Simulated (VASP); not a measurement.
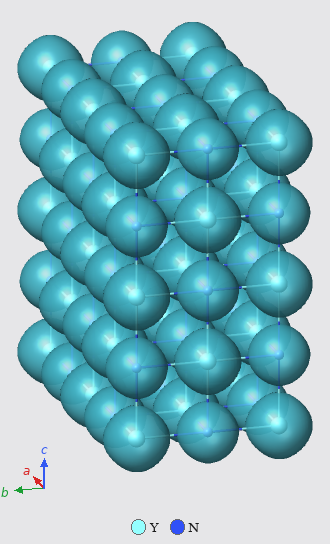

YN. Isosurface of the valence electron density at 0.4 e/Å³ (cyan), seen at an oblique angle. Sticks mark near contacts.

Space group Fm-3m; a generated structure, not necessarily the stable one.

Theory: Kohn-Sham DFT of a periodic cell, PBE, VASP PAW PBE potentials, recommended (VASP 6.6.1).

The density is the valence pseudo-density of a PAW calculation; it isn't the true density close to the nuclei.

Q: How is the density connected at this value?

A: At this value the density breaks into separate islands; it holds about 75 % of the electrons treated as valence. It bridges none of the near contacts. It is pinched off along the shortest Y–N (2.45 Å) contacts. On the grid the lowest density along these lines, outside the cores, is 0.33 e/Å³ (Y–N, 2.45 Å).

Time and hardware: the VASP run behind this (2 atoms in its input) took 16 s (wall time) on one MPI rank of Intel Xeon 6975P-C (Granite Rapids). Command: `mpirun -np 1 vasp_std > vasp.out`. The host was shared, so the time is rough.
